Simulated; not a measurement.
This input was run:

```
crystal:
  lattice:
    - [2.5715214504, -3.5570008631, 0.0]
    - [2.5715214504, 3.5570008631, 0.0]
    - [0.0, 0.0, 2.6291126425]
  atoms:
    - { symbol: Co, position: [0.0, 0.0, 0.0], spin: -1.5 }
    - { symbol: Co, position: [0.0, 0.5, 0.5], spin: -0.74 }
    - { symbol: Co, position: [0.5, 0.0, 0.5], spin: -0.74 }
    - { symbol: W, position: [0.5, 0.5, 0.0] }
basis:
  ecutwfc: 420
kpoints:
  mp_grid: { grid: [12, 12, 18] }
  band_path:
    path:
      - [[0.0, 0.0, 0.0], [-0.5, 0.5, 0.0], [-0.38066292, 0.61933708, 0.0]]
      - [[0.38066292, 0.38066292, 0.0], [0.0, 0.0, 0.0], [0.0, 0.0, 0.5], [0.38066292, 0.38066292, 0.5]]
      - [[-0.38066292, 0.61933708, 0.5], [-0.5, 0.5, 0.5], [-0.5, 0.5, 0.0]]
      - [[0.0, 0.0, 0.0], [0.0, 0.5, 0.0], [0.0, 0.5, 0.5], [0.0, 0.0, 0.5], [-0.5, 0.5, 0.5]]
    npoints: 14
hamiltonian:
  xc: pbe
scf:
  occupations: { method: gaussian, width: 0.1 }
  n_extra_bands: 10
output:
  forces: true
  stress: true
  eigenvalues: true
  populations: true
  dos: { projected: true, de: 0.02, nscf_kmesh: { grid: [15, 15, 22] } }
  bader: true
  write_density: true
  write_potential: true
  elf: true
  volumetric_format: npy
magnetization:
  spin_polarized: true
checkpoint:
  read: start.run
  write: ck
  compress: false
  write_wavefunctions: false
  write_every: 100000
```

Command:
```bash
dft run input.yaml --threads 4 --pin off --max-ram 8192MiB --backend cpu --events-out ev --progress --plain --runs-dir out
```

Predict the main features of the band structure. The path is Γ–Y–C0|Σ0–Γ–Z–A0|E0–T–Y|Γ–S–R–Z–T.

A metal: bands cross the Fermi level along this path. Bands cross the Fermi level on every line of the path. At T the nearest levels lie 0.10 eV below and 0.64 eV above the Fermi level.

The structure is an invented one, so it need not be a known or stable phase. Spin-orbit coupling is left out, which matters for W.

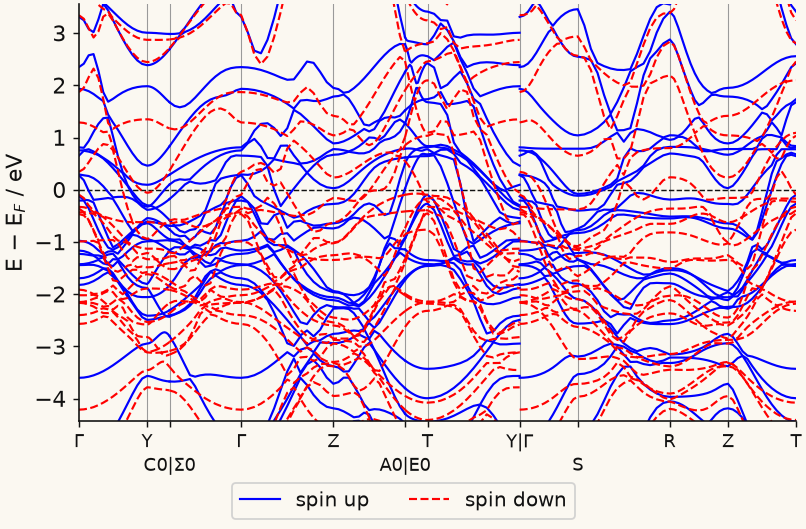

Band structure. Energies are counted from the Fermi level.

Cost: the calculation behind this (4 atoms in its input, 2 SCF iterations) took 77 s of wall time on 4 threads of Intel Xeon at 2.7 GHz, with a peak memory of 1.5 GiB. The host was shared, so the time is rough. The program was a development build.
